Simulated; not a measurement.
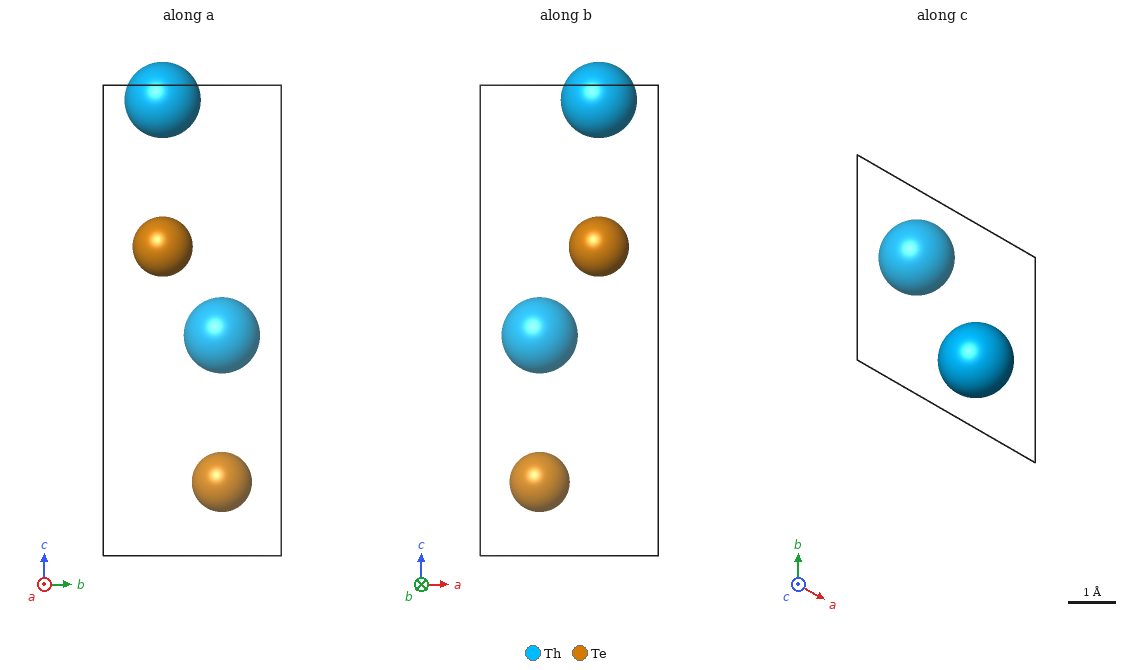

An orthographic spheres-only view of the structure, along the a axis, along the b axis and along the c axis. The outline marks the conventional unit cell.

Lattice parameters: a = 4.4248 Å, b = 4.4248 Å, c = 10.1520 Å, α = 90.000°, β = 90.000°, γ = 120.000°.

### Put the structure into a CIF in P1 with every atom of the cell, with free fractional coordinates to two decimals.

```cif
data_structure
_symmetry_space_group_name_H-M 'P 1'
_symmetry_Int_Tables_number 1
_cell_length_a 4.4248
_cell_length_b 4.4248
_cell_length_c 10.1520
_cell_angle_alpha 90.000
_cell_angle_beta 90.000
_cell_angle_gamma 120.000
_cell_volume 172.13
loop_
_atom_site_label
_atom_site_type_symbol
_atom_site_fract_x
_atom_site_fract_y
_atom_site_fract_z
_atom_site_occupancy
Th1 Th 0.6667 0.3333 0.97 1
Th2 Th 0.3333 0.6667 0.47 1
Te1 Te 0.6667 0.3333 0.66 1
Te2 Te 0.3333 0.6667 0.16 1
```

The structure comes from a structure type filled with these elements by a generator (whether the compound takes this form wasn't checked). It was relaxed with DFT LDA, scalar-relativistic, plane waves, PAW under a constraint or pressure on the cell, so some stress remains.

At this level of theory the cell isn't at rest (stretched, at -7 GPa), so its distances can differ from those at equilibrium, the more so the softer the solid.

Run time: the LDA fixed-volume relaxation behind this (4 atoms in its input) took 12 s on 4 threads of Arm Neoverse N1, with a peak memory of 0.54 GiB. The command was `dft run input.yaml --threads 4 --pin off --max-ram 4096MiB --backend cpu --events-out ev --progress --plain --runs-dir out`. The host was shared with other jobs. The program was a development build.
